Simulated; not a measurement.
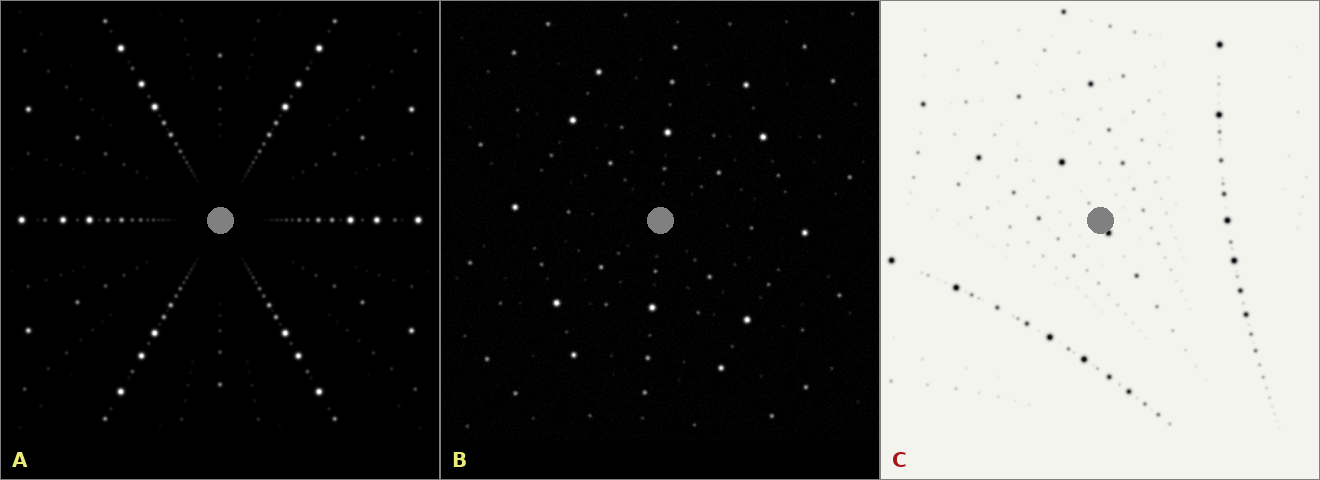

Simulated back-reflection Laue patterns (white X-rays, 0.45 to 2.2 Å, flat plate covering ±45° about the beam, kinematic intensities, seen from the source). Crystal: Al, space group P6_3/mmc (No. 194), a = 2.85 Å, c = 4.74 Å (hexagonal axes). Structure: coordinates from a relaxation at fixed volume with DFT PBE, spin-orbit coupling, plane waves, PAW; the starting structure was generated, so it need not be a known form of this composition.

```cif
data_structure
_symmetry_space_group_name_H-M 'P6_3/mmc'
_symmetry_Int_Tables_number 194
_cell_length_a 2.8492
_cell_length_b 2.8492
_cell_length_c 4.7389
_cell_angle_alpha 90.000
_cell_angle_beta 90.000
_cell_angle_gamma 120.000
_cell_volume 33.32
loop_
_atom_site_label
_atom_site_type_symbol
_atom_site_symmetry_multiplicity
_atom_site_Wyckoff_symbol
_atom_site_fract_x
_atom_site_fract_y
_atom_site_fract_z
_atom_site_occupancy
Al1 Al 2 d 0.33333 0.66667 0.75000 1
```

The directions [001], [100], [101] point towards the source, in some order. Which is which?

Answer. A: [001], symmetry 6mm (a sixfold axis with mirror lines). B: [100], symmetry 2mm (a twofold axis with two mirror lines). C: [101], symmetry m (one mirror line). The Laue class is 6/mmm.

The PBE fixed-volume relaxation with spin-orbit coupling behind this (2 atoms in its input) took 51 s (wall time) on 4 threads (processor not recorded). The program was a development build.
